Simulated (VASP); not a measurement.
## MgS: band-structure calculation

The run: band-structure calculation of MgS (F-43m, 2 atoms in the cell). Method and program: DFT, r2SCAN, plane waves, PAW (VASP 6.6.1).

The structure was built on a prototype by a generator. The geometry comes from this level: r2SCAN (a point of a series of strains). It belongs to a series of runs on one base structure; here: hydrostatic strain +0.5%.

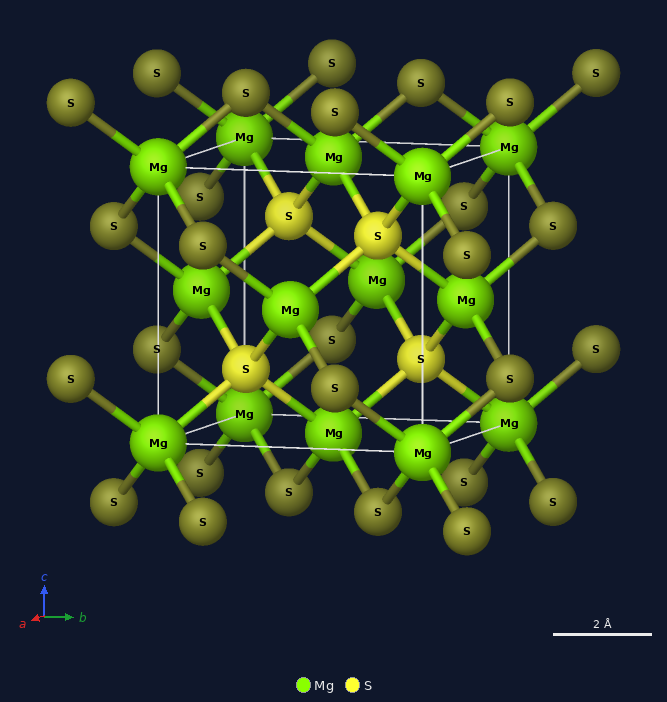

**Figure 1.** The structure as given in the input (ball-and-stick view of the cell 4 times as large as that of the calculation, set on its symmetry axes, seen slightly off an axis; neighbours outside the cell are drawn fainter). Near neighbours in the crystal (not all of them lie inside the picture): Mg has 4 S at 2.46 Å; S has 4 Mg at 2.46 Å.

Key numbers

```json
{"quantity": "outcome", "value": "converged"}
{"quantity": "space group (tolerance 0.01 Å)", "value": "F-43m (216)"}
{"quantity": "electrons treated", "value": "8"}
{"quantity": "free energy", "value": "−15.4477 eV"}
{"quantity": "Fermi energy", "value": "0.747 eV"}
{"quantity": "band gap", "value": "4.05 eV"}
{"quantity": "pressure", "value": "−1.15 GPa"}
{"quantity": "largest force (length of the vector)", "value": "under 0.001 eV/Å"}
{"quantity": "hardware", "value": "1 CPU thread, shared host"}
{"quantity": "wall time", "value": "55 s"}
{"quantity": "peak memory", "value": "0.17 GiB"}
```

INCAR
```
ENCUT = 520.000000
SIGMA = 0.010000
EDIFF = 1.00e-07
ALGO = Normal
METAGGA = R2SCAN
PREC = Accurate
IBRION = -1
ISIF = 2
ISMEAR = 0
NBANDS = 11
NELM = 120
NSW = 0
LASPH = .TRUE.
LCHARG = .FALSE.
LWAVE = .FALSE.
LREAL = .FALSE.
```

KPOINTS
```
KPOINTS created by Atomic Simulation Environment
0
Gamma
8 8 8
0 0 0
```

KPOINTS_OPT
```
special points
6
Reciprocal
0.0000000000 0.0000000000 0.0000000000 1
-0.5000000000 -0.5000000000 0.0000000000 1
-0.3750000000 -0.3750000000 0.2500000000 1
-0.3750000000 0.0000000000 0.3750000000 1
0.0000000000 0.0000000000 0.5000000000 1
-0.5000000000 -0.2500000000 0.2500000000 1
```

POSCAR
```
Mg S
 1.0000000000000000
     0.0000000000000000    2.8450312253000001    2.8450312253000001
     2.8450312253000001    0.0000000000000000    2.8450312253000001
     2.8450312253000001    2.8450312253000001    0.0000000000000000
 Mg  S
   1   1
Cartesian
  0.0000000000000000  0.0000000000000000  0.0000000000000000
  1.4225156126500000  1.4225156126500000  1.4225156126500000
```

Launched with:
```bash
mpirun -np 1 vasp_std
```

OSZICAR
```
N       E                     dE             d eps       ncg     rms          rms(c)
DAV:   1     0.153030267875E+02    0.15303E+02   -0.35321E+03   662   0.595E+02
DAV:   2    -0.154047831408E+02   -0.30708E+02   -0.29498E+02   773   0.101E+02
DAV:   3    -0.172265041669E+02   -0.18217E+01   -0.18187E+01   809   0.264E+01
DAV:   4    -0.172404245417E+02   -0.13920E-01   -0.13919E-01   741   0.273E+00
DAV:   5    -0.172405985174E+02   -0.17398E-03   -0.17397E-03   812   0.301E-01    0.418E+00
DAV:   6    -0.154256500961E+02    0.18149E+01   -0.12747E+00   680   0.555E+00    0.419E+00
DAV:   7    -0.154345083006E+02   -0.88582E-02   -0.26268E-01   731   0.232E+00    0.264E+00
DAV:   8    -0.154471866916E+02   -0.12678E-01   -0.11116E-02   686   0.781E-01    0.121E-01
DAV:   9    -0.154474670746E+02   -0.28038E-03   -0.21696E-04   878   0.927E-02    0.112E-01
DAV:  10    -0.154477091229E+02   -0.24205E-03   -0.24627E-04   674   0.135E-01    0.414E-02
DAV:  11    -0.154477110130E+02   -0.18902E-05   -0.15282E-06   819   0.876E-03    0.455E-03
DAV:  12    -0.154477104730E+02    0.54004E-06   -0.90767E-08   737   0.243E-03    0.126E-03
DAV:  13    -0.154477103483E+02    0.12472E-06   -0.15710E-08   534   0.781E-04    0.608E-04
DAV:  14    -0.154477103457E+02    0.25906E-08   -0.15775E-09   379   0.309E-04
   1 F= -.15447710E+02 E0= -.15447710E+02  d E =-.249624E-25
       N       E                     dE             ncg
DAV:   1     0.384239438441E+03   -0.14438E+04      140
DAV:   2     0.211057709304E+03   -0.17318E+03      188
DAV:   3     0.203757837205E+03   -0.72999E+01      162
DAV:   4     0.203700576111E+03   -0.57261E-01      159
DAV:   5     0.203699729666E+03   -0.84645E-03      167
DAV:   6     0.203699716723E+03   -0.12944E-04      153
DAV:   7     0.203699716446E+03   -0.27693E-06      175
DAV:   8     0.203699716441E+03   -0.44922E-08      154
```

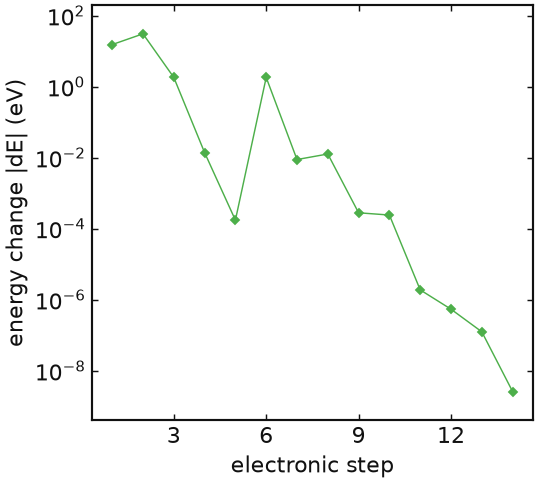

**Figure 2.** Convergence of the self-consistent field: energy change |dE| against the electronic step. It takes 14 electronic steps. The density is held fixed in the first few steps, and dE rises again when its update begins.

Parts of OUTCAR
```
k-points           NKPTS =     29   k-points in BZ     NKDIM =     29   number of bands    NBANDS=     11

   NELECT =       8.0000    total number of electrons

   dimension x,y,z NGX =    30 NGY =   30 NGZ =   30
   dimension x,y,z NGXF=    60 NGYF=   60 NGZF=   60

  energy-cutoff  :      520.00
  volume of cell :       46.06
      direct lattice vectors                 reciprocal lattice vectors
     0.000000000  2.845031225  2.845031225    -0.175744996  0.175744996  0.175744996
     2.845031225  0.000000000  2.845031225     0.175744996 -0.175744996  0.175744996
     2.845031225  2.845031225  0.000000000     0.175744996  0.175744996 -0.175744996

 k-points in reciprocal lattice and weights: KPOINTS created by Atomic Simulation Env
   0.00000000  0.00000000  0.00000000       0.002
   0.12500000  0.00000000  0.00000000       0.016
   0.25000000  0.00000000  0.00000000       0.016
   0.37500000  0.00000000  0.00000000       0.016
   0.50000000  0.00000000  0.00000000       0.008
   0.12500000  0.12500000  0.00000000       0.012
   0.25000000  0.12500000  0.00000000       0.047
   0.37500000  0.12500000  0.00000000       0.047
   0.50000000  0.12500000  0.00000000       0.047
  -0.37500000  0.12500000  0.00000000       0.047
  -0.25000000  0.12500000  0.00000000       0.047
  -0.12500000  0.12500000  0.00000000       0.023
   0.25000000  0.25000000  0.00000000       0.012
   0.37500000  0.25000000  0.00000000       0.047
   0.50000000  0.25000000  0.00000000       0.047
  -0.37500000  0.25000000  0.00000000       0.047
  -0.25000000  0.25000000  0.00000000       0.023
   0.37500000  0.37500000  0.00000000       0.012
   0.50000000  0.37500000  0.00000000       0.047
  -0.37500000  0.37500000  0.00000000       0.023
   0.50000000  0.50000000  0.00000000       0.006
   0.37500000  0.25000000  0.12500000       0.047
   0.50000000  0.25000000  0.12500000       0.094
  -0.37500000  0.25000000  0.12500000       0.047
   0.50000000  0.37500000  0.12500000       0.047
  -0.37500000  0.37500000  0.12500000       0.094
  -0.25000000  0.37500000  0.12500000       0.047
  -0.37500000  0.50000000  0.12500000       0.023
  -0.25000000  0.50000000  0.25000000       0.012

 E-fermi :   0.7471

 k-point     1 :       0.0000    0.0000    0.0000
  band No.  band energies     occupation
      1     -11.0117      2.00000
      2       0.6774      2.00000
      3       0.6774      2.00000
      4       0.6774      2.00000
      5       4.7273      0.00000
      6       9.2320      0.00000
      7       9.2320      0.00000
      8       9.2320      0.00000
      9      12.1007      0.00000
     10      12.1007      0.00000
     11      15.2515      0.00000

 k-point     2 :       0.1250    0.0000    0.0000
  band No.  band energies     occupation
      1     -10.9247      2.00000
      2       0.0280      2.00000
      3       0.6246      2.00000
      4       0.6246      2.00000
      5       5.3664      0.00000
      6       9.0475      0.00000
      7       9.4135      0.00000
      8       9.4135      0.00000
      9      11.6406      0.00000
     10      11.6406      0.00000
     11      14.5151      0.00000

 k-point     3 :       0.2500    0.0000    0.0000
  band No.  band energies     occupation
      1     -10.7001      2.00000
      2      -1.1342      2.00000
      3       0.5048      2.00000
      4       0.5048      2.00000
      5       6.2389      0.00000
      6       9.0767      0.00000
      7       9.4303      0.00000
      8       9.4303      0.00000
      9      11.7200      0.00000
     10      11.7200      0.00000
     11      13.6273      0.00000

 k-point     4 :       0.3750    0.0000    0.0000
  band No.  band energies     occupation
      1     -10.4504      2.00000
      2      -2.0660      2.00000
      3       0.3943      2.00000
      4       0.3943      2.00000
      5       6.4373      0.00000
      6       9.0462      0.00000
      7       9.0462      0.00000
      8       9.6315      0.00000
      9      13.0670      0.00000
     10      13.0670      0.00000
     11      13.6686      0.00000

 k-point     5 :       0.5000    0.0000    0.0000
  band No.  band energies     occupation
      1     -10.3378      2.00000
      2      -2.4200      2.00000
      3       0.3510      2.00000
      4       0.3510      2.00000
      5       6.4116      0.00000
      6       8.8672      0.00000
      7       8.8672      0.00000
      8       9.8670      0.00000
      9      14.3813      0.00000
     10      14.4913      0.00000
     11      14.4913      0.00000

 [... the levels of 23 k-points are left out ...]

 k-point    29 :      -0.2500    0.5000    0.2500
  band No.  band energies     occupation
      1     -10.1111      2.00000
      2      -1.5666      2.00000
      3      -1.1498      2.00000
      4      -0.6292      2.00000
      5       6.6555      0.00000
      6       9.2840      0.00000
      7       9.4548      0.00000
      8       9.8441      0.00000
      9      14.1791      0.00000
     10      15.2222      0.00000
     11      15.3175      0.00000

  Total       -0.3294470     -0.3294470     -0.3294470     -0.0000000      0.0000000     -0.0000000
  in kB      -11.4605397    -11.4605397    -11.4605397     -0.0000000      0.0000000     -0.0000000
  external PRESSURE =     -11.4605397 kB  Pullay stress =       0.0000000 kB

 POSITION                                       TOTAL-FORCE (eV/Angst)
 -----------------------------------------------------------------------------------
      0.00000      0.00000      0.00000        -0.000000     -0.000000     -0.000000
      1.42252      1.42252      1.42252         0.000000      0.000000      0.000000
 -----------------------------------------------------------------------------------
    total drift:                               -0.000002     -0.000002     -0.000002

  FREE ENERGIE OF THE ION-ELECTRON SYSTEM (eV)
  ---------------------------------------------------
  free  energy   TOTEN  =       -15.4477103457 eV

  energy  without entropy=      -15.4477103457  energy(sigma->0) =      -15.44771035
```

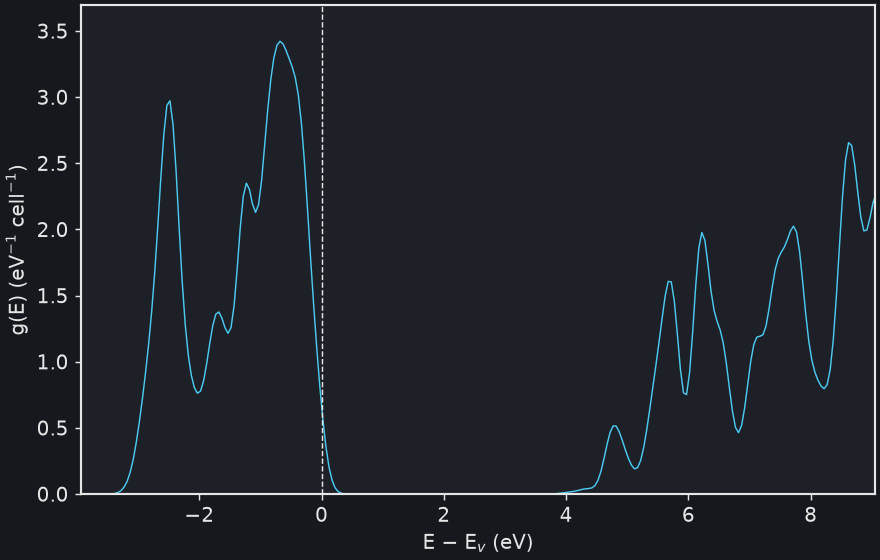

**Figure 3.** Density of states (the curve is built from the levels of the k mesh with Gaussians 0.3 eV wide, which also blur the band edges), with energies from the valence-band top. There is a gap of 4.05 eV on the k-point mesh. Small ripples come from the finite k-point mesh.

Hardware: one MPI rank of Intel Xeon Platinum 8488C. The machine was shared with other jobs.
